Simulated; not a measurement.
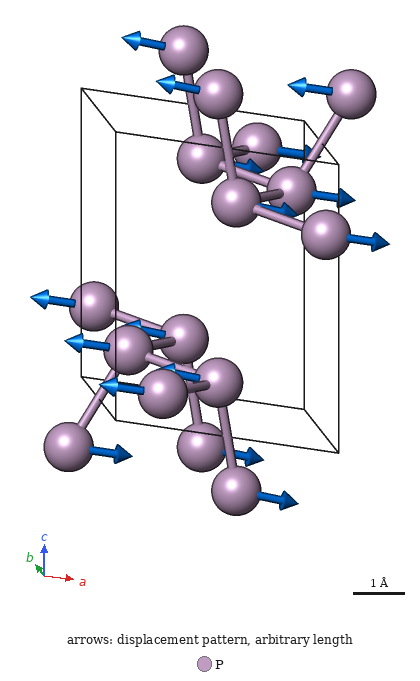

One vibrational mode of crystalline P (a generated structure) at the zone centre. The blue arrows give the relative displacements of the atoms. Style: ball-and-stick. Shown: the cell of the calculation, slightly off an axis.

Level of theory: DFT PBE, scalar-relativistic, plane waves, PAW. Settings: plane-wave cutoff 420 eV; k-point mesh 8 × 10 × 6; occupations fixed; no spin polarisation.

Frequencies are those without the non-analytic (LO–TO) term.

Q: Give the symmetry, activity and frequency of this mode.

A: This is the A_g mode at 220 cm⁻¹, optical level 3 of 9, counted from below, Raman-active by symmetry. All motion is along a; atoms of one kind move against one another, with no net shift of any sublattice.

Timing: the PBE phonon run behind this took 13 min of wall time on one thread of Arm Neoverse V1, with a peak memory of 1.5 GiB. The host was shared, and the program was a development build.
